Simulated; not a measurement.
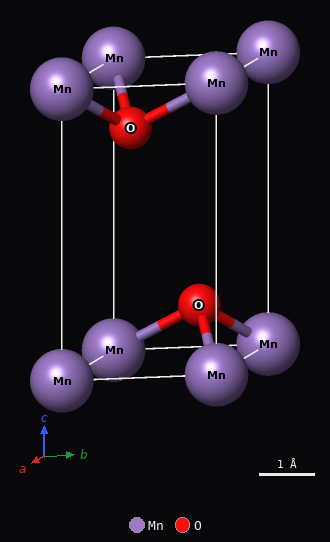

**Figure 1.** The structure (ball-and-stick view of the cell of the calculation, seen slightly off an axis). An atom can appear more than once, as a periodic image. Near neighbours in the periodic cell (some may lie outside the picture): Mn has 6 O at 1.92 Å; O has 3 Mn at 1.92 Å.

# Run report: MnO$_{2}$, single-point calculation (part 1 of 2)

The run: single-point calculation of MnO$_{2}$ (3 atoms in the cell). Method and program: DFT HSE06, scalar-relativistic, plane waves, PAW, spin-polarised (unnamed code).

The structure was built on a prototype by a generator; it need not be a known phase. Figures and captions count atoms from 1; the log counts them from 0 in places.

### What the program printed
```
Warning: output.stress: scf.convergence.dr2_threshold = 1e-7 eV (the SCF's general default) is looser than the 3e-10 eV advised for a printed stress (1e-10 eV for each atom of the cell: 3). What an SCF threshold leaves in a stress goes as its square root, and in the free energy as the threshold itself, and one threshold admits the most on a small cell: of the crystals measured, under no hybrid functional and no lock of the moments, on runs that ended without the residual-converged pass, on stresses that held no estimate of that error, the worst erred by over 100 MPa in a component at 1e-7 eV an atom and by under 5 at 1e-10. Set scf.convergence.dr2_threshold to 3e-10 eV or tighter. The threshold is an SCF's pass mark: one that does not reach it within its budget of iterations ends unconverged, or closes short of it on a stop that the run arms, and scf.convergence.dr2_threshold's page says what that costs each kind of run
Warning: output.stress: scf.exx.energy_threshold = 1e-6 eV is looser than the 3e-8 eV advised for a stress under a hybrid functional (1e-8 eV for each atom of the cell: 3). Every SCF of the exchange loop can meet its threshold on dr2 while the loop round them stops early: no threshold on dr2 bounds what that leaves in the stress. Set scf.exx.energy_threshold to 3e-8 eV or tighter. The threshold is the loop's pass mark: a loop that does not reach it within its budget of cycles ends unconverged, and scf.exx.energy_threshold's page has the law
Engine: dft, aarch64-unknown-linux-gnu
Pseudopotentials: kind: paw
Pseudopotential: Mn, paw, valence charge 15, recommended cutoff 420 eV (normal), Mn.paw
Pseudopotential: O, paw, valence charge 6, recommended cutoff 420 eV (normal), O.paw
Functional definition: HSE06
  parameter a = 0.25
  parameter omega = 0.11/bohr
  exchange = pbe_x - a*pbe_x_sr(omega) + a*exact_x_sr(omega)
  correlation = pbe_c
Crystal: 3 atoms, lattice volume = 39.036 Å³
Basis set: ecut = 420 eV, 775 PW (Γ), exchange–correlation on 40×40×80 points (8 copies of the dense FFT grid, shifted against one another)
Bands: 19, of which v1, the nominal top of the filled ones, is band 14 counted from 1 (13 counted from 0)
Symmetry: 12 space group operations
Space group: P-3m1 (ITA 164), of the structure as read, at distance tolerance 3.4e-5 Å
Magnetic group: BNS 164.85 (UNI 1315), of the structure as read, at distance tolerance 3.4e-5 Å
k-points: 35 of 256
Non-local potential: Mn, projectors of the file, l = 0: 3, l = 1: 2, l = 2: 3, l = 3: 1
Non-local potential: O, projectors of the file, l = 0: 2, l = 1: 2, l = 2: 1
PAW form: soft (Blöchl's): semilocal exchange-correlation on the pseudo side does not see the compensation charge
PAW frozen core: Mn, regenerated for the run's functional, and the local potential with it (the file was generated under x = pbe(κ = 0.804, μ = 0.2195149727645171), c = pbe(β = 0.06672455060314922))
PAW frozen core: O, regenerated for the run's functional, and the local potential with it (the file was generated under x = pbe(κ = 0.804, μ = 0.2195149727645171), c = pbe(β = 0.06672455060314922))
PAW one-centre angular grid: Mn, 590 points (default); XC on 64 Gauss nodes
PAW one-centre angular grid: O, 110 points (default); XC on 96 Gauss nodes
Initial density: superposition of atomic densities (chi_scale 0.1, normalization cell, long waves kept (reshape's long-wave potential 0.26 eV rms))
Starting moments: Σ|m| = 3 μB on 1 of 3 sites
Initial wavefunctions: pseudopotential atomic-orbital guess
Functional: x = pbe(κ = 0.804, μ = 0.2195149727645171), c = pbe(β = 0.06672455060314922), warm-up for x = pbe(κ = 0.804, μ = 0.2195149727645171) + 0.25 (exact − pbe) at short range (hse, ω = 0.20786987370883472 Å⁻¹), c = pbe(β = 0.06672455060314922); HSE06 as pw.x's `hse` composes it (authors' and Libxc's form: `xc: wpbeh`)
SCF iter   1: F=—  HF=-5036.618388 eV  |F-HF|=—  |Δ(HF+E_count)|=         —  Δρ=2.54e-1 (↑1.26e-1 ↓2.54e-1)  dr2=5.97e1  dr2_m=1.78e0  M=1.904 μB ∫|m|=1.904 μB  β_m=0.30  ethr=1.00e-1  ⟨swp⟩=6.0  Hψ=3918  notcnv=0
preconditioner: auto → none  [metal: Δε(μ)=0.005 eV  Ē_g=11.762 eV  σ=0.050 eV  W_gap=0.05  n_scr=10 (ndim 8)  ℏωp=25.9 eV  f_vac=0.239  D(μ)=5.32/eV (n_scr^D=80)  sad-step TF]
SCF iter   2: F=—  HF=-5035.663248 eV  |F-HF|=—  |Δ(HF+E_count)|=   9.55e-1  Δρ=1.21e-1 (↑1.04e-1 ↓1.21e-1)  dr2=1.38e1  dr2_m=4.07e-1  M=3.000 μB ∫|m|=3.017 μB  β_m=1.00  ethr=1.00e-1  ⟨swp⟩=3.1  Hψ=3036  notcnv=0  defer=5
SCF iter   3: F=—  HF=-5033.729004 eV  |F-HF|=—  |Δ(HF+E_count)|=    1.93e0  Δρ=5.78e-2 (↑5.06e-2 ↓5.78e-2)  dr2=3.54e0  dr2_m=8.25e-3  M=3.000 μB ∫|m|=3.040 μB  β_m=1.00  ethr=5.11e-2  ⟨swp⟩=2.6  Hψ=2708  notcnv=0  defer=10
iter 4 solved again at ethr=2.13e-4 eV; its pass at ethr=1.31e-2 eV (dr2=5.74e-2 eV) is discarded
SCF iter   4: F=—  HF=-5033.513440 eV  |F-HF|=—  |Δ(HF+E_count)|=   2.16e-1  Δρ=1.29e-2 (↑1.29e-2 ↓1.18e-2)  dr2=5.75e-2  dr2_m=1.48e-2  M=3.000 μB ∫|m|=3.041 μB  β_m=1.00  ethr=2.13e-4  ⟨swp⟩=3.7  Hψ=6488  notcnv=0  defer=16
SCF iter   5: F=—  HF=-5033.618966 eV  |F-HF|=—  |Δ(HF+E_count)|=   1.06e-1  Δρ=9.46e-3 (↑9.20e-3 ↓9.46e-3)  dr2=1.09e-1  dr2_m=2.33e-4  M=3.000 μB ∫|m|=3.045 μB  β_m=1.00  ethr=2.13e-4  ⟨swp⟩=4.1  Hψ=3636  notcnv=0  defer=7
SCF iter   6: F=—  HF=-5033.665047 eV  |F-HF|=—  |Δ(HF+E_count)|=   4.61e-2  Δρ=2.01e-3 (↑1.39e-3 ↓2.01e-3)  dr2=3.39e-3  dr2_m=2.32e-4  M=3.000 μB ∫|m|=3.044 μB  β_m=0.30  ethr=2.13e-4  ⟨swp⟩=3.1  Hψ=2963  notcnv=0  defer=3
Mixer restart at iter 6: flushing history
spin-set hold released at iteration 6 (site moments contracting): the magnetisation degrees of freedom join the quasi-Newton model from the next iteration; the mixer history was flushed
SCF iter   7: F=—  HF=-5033.689725 eV  |F-HF|=—  |Δ(HF+E_count)|=   2.47e-2  Δρ=1.78e-3 (↑1.78e-3 ↓1.11e-3)  dr2=1.63e-3  dr2_m=2.43e-4  M=3.000 μB ∫|m|=3.044 μB  β_m=0.56  ethr=1.26e-5  ⟨swp⟩=3.5  Hψ=3103  notcnv=0  defer=3
SCF iter   8: F=—  HF=-5033.729547 eV  |F-HF|=—  |Δ(HF+E_count)|=   3.98e-2  Δρ=9.42e-3 (↑9.10e-3 ↓9.42e-3)  dr2=1.31e-1  dr2_m=1.74e-4  M=3.000 μB ∫|m|=3.047 μB  β_m=0.28  ethr=6.03e-6  ⟨swp⟩=4.0  Hψ=4472  notcnv=0  defer=1  recentre
SCF iter   9: F=—  HF=-5033.712468 eV  |F-HF|=—  |Δ(HF+E_count)|=   1.71e-2  Δρ=5.11e-4 (↑3.90e-4 ↓5.11e-4)  dr2=4.13e-5  dr2_m=5.86e-5  M=3.000 μB ∫|m|=3.044 μB  β_m=0.57  ethr=6.03e-6  ⟨swp⟩=4.1  Hψ=4392  notcnv=0
SCF iter  10: F=-5033.714260 eV  HF=-5033.714262 eV  |F-HF|=2.10e-6  |Δ(HF+E_count)|=   1.79e-3  Δρ=1.86e-4 (↑1.86e-4 ↓1.13e-4)  dr2=8.29e-6  dr2_m=6.56e-6  M=3.000 μB ∫|m|=3.044 μB  ethr=1.53e-7  ⟨swp⟩=4.2  Hψ=3622  notcnv=0
SCF 1 stopped early in 10 iterations: F = -5033.714260 eV  dr2 = 8.29e-6
  greatest PAW one-centre occupation: 1.000 electrons in one spin orbital (limit 2), on the Mn atom at site 0 (counted from 0), in its partial waves of l = 0
Initial density: handed on by an earlier stage of this run
Starting moments: Σ|m| = 3 μB on 1 of 3 sites; this step starts from the density that it was given
Initial wavefunctions: those handed on with the density
Functional: x = pbe(κ = 0.804, μ = 0.2195149727645171) + 0.25 (exact − pbe) at short range (hse, ω = 0.20786987370883472 Å⁻¹), c = pbe(β = 0.06672455060314922); HSE06 as pw.x's `hse` composes it (authors' and Libxc's form: `xc: wpbeh`)
Exchange kernel: α = 0.2500, screened, ω = 0.2079 Å⁻¹, Wigner–Seitz truncation, v(0) = 1046.4598 eV·Å³, q-mesh 8×8×4, nearest image of the exchange supercell L = 21.79 Å, pair-density grid 15×15×27, without the augmentation charges, whose exchange is taken in its separable form by FFT convolution over the k-point mesh (sized by the pseudopotential files, 18×18×40 at the most), smooth part of the exact exchange by density-matrix convolution
Frozen-core exchange: fock
SCF iter   1: F=—  HF=-5032.240566 eV  |F-HF|=—  |Δ(HF+E_count)|=         —  Δρ=2.96e-2 (↑1.54e-2 ↓2.96e-2)  dr2=8.30e-1  dr2_m=2.49e-2  M=3.000 μB ∫|m|=3.146 μB  β_m=0.30  ethr=3.07e-7  ⟨swp⟩=9.1  Hψ=7098  notcnv=0
preconditioner: auto → none  [insulator: Δε(μ)=4.017 eV  Ē_g=14.827 eV  σ=0.050 eV  W_gap=1.00  n_scr=10 (ndim 8)  ℏωp=25.9 eV  f_vac=0.291  D(μ)=0.00/eV (n_scr^D=0)]
SCF iter   2: F=—  HF=-5032.111486 eV  |F-HF|=—  |Δ(HF+E_count)|=   1.29e-1  Δρ=1.63e-2 (↑1.63e-2 ↓7.37e-3)  dr2=6.09e-2  dr2_m=3.75e-2  M=3.000 μB ∫|m|=3.184 μB  β_m=0.28  ethr=3.07e-7  ⟨swp⟩=5.5  Hψ=6218  notcnv=0
SCF iter   3: F=—  HF=-5032.148258 eV  |F-HF|=—  |Δ(HF+E_count)|=   3.68e-2  Δρ=1.44e-2 (↑1.44e-2 ↓6.16e-3)  dr2=3.15e-2  dr2_m=3.11e-2  M=3.000 μB ∫|m|=3.208 μB  β_m=0.64  ethr=3.07e-7  ⟨swp⟩=4.4  Hψ=4528  notcnv=0
SCF iter   4: F=—  HF=-5032.179172 eV  |F-HF|=—  |Δ(HF+E_count)|=   3.09e-2  Δρ=1.24e-2 (↑6.59e-3 ↓1.24e-2)  dr2=1.45e-1  dr2_m=3.43e-3  M=3.000 μB ∫|m|=3.252 μB  β_m=0.66  ethr=3.07e-7  ⟨swp⟩=5.0  Hψ=5539  notcnv=0
SCF iter   5: F=—  HF=-5032.150586 eV  |F-HF|=—  |Δ(HF+E_count)|=   2.86e-2  Δρ=3.00e-3 (↑2.74e-3 ↓3.00e-3)  dr2=1.12e-2  dr2_m=1.58e-4  M=3.000 μB ∫|m|=3.281 μB  β_m=0.61  ethr=3.07e-7  ⟨swp⟩=4.5  Hψ=5010  notcnv=0
SCF iter   6: F=—  HF=-5032.147970 eV  |F-HF|=—  |Δ(HF+E_count)|=   2.62e-3  Δρ=7.40e-4 (↑6.57e-4 ↓7.40e-4)  dr2=3.55e-4  dr2_m=6.15e-5  M=3.000 μB ∫|m|=3.294 μB  β_m=0.81  ethr=3.07e-7  ⟨swp⟩=4.1  Hψ=4273  notcnv=0
SCF iter   7: F=—  HF=-5032.147981 eV  |F-HF|=—  |Δ(HF+E_count)|=   1.09e-5  Δρ=5.41e-4 (↑5.41e-4 ↓2.11e-4)  dr2=3.97e-5  dr2_m=4.67e-5  M=3.000 μB ∫|m|=3.302 μB  β_m=0.86  ethr=3.07e-7  ⟨swp⟩=3.5  Hψ=3593  notcnv=0
SCF iter   8: F=-5032.147992 eV  HF=-5032.147993 eV  |F-HF|=1.40e-6  |Δ(HF+E_count)|=   1.20e-5  Δρ=1.74e-4 (↑1.74e-4 ↓9.86e-5)  dr2=2.96e-6  dr2_m=6.28e-6  M=3.000 μB ∫|m|=3.307 μB  ethr=1.38e-7  ⟨swp⟩=3.0  Hψ=2951  notcnv=0  defer=1
SCF 2 stopped early in 8 iterations: F = -5032.147992 eV  dr2 = 2.96e-6
  Residual-converged pass: ⟨swp⟩=4.2  Hψ=3641  notcnv=0  max |occ|·‖R‖ = 6.7e-6 eV (tolerance 6.7e-6 eV)  dr2=2.91e-6  dr2_m=6.39e-6  dr2_onsite=3.46e-6  max |Δocc| = 0.0e0
  greatest PAW one-centre occupation: 1.000 electrons in one spin orbital (limit 2), on the Mn atom at site 0 (counted from 0), in its partial waves of l = 1
hybrid outer 1: dexx = +6.910e-2 eV, tail = 2.33e-4 eV
Exchange kernel: α = 0.2500, screened, ω = 0.2079 Å⁻¹, Wigner–Seitz truncation, v(0) = 1046.4598 eV·Å³, q-mesh 8×8×4, nearest image of the exchange supercell L = 21.79 Å, pair-density grid 15×15×27, without the augmentation charges, whose exchange is taken in its separable form by FFT convolution over the k-point mesh (sized by the pseudopotential files, 18×18×40 at the most), smooth part of the exact exchange by density-matrix convolution
Frozen-core exchange: fock
```

Run time: the HSE06 single point behind this (3 atoms in its input) took 66 s of wall time on 2 threads of Arm Neoverse V2, with a peak memory of 1.6 GiB. The command was `dft run input.yaml --threads 2 --pin off --max-ram 2662MiB --backend cpu --events-out ev --progress --plain --runs-dir out`. The host was shared with other jobs. The unnamed code was a development build.
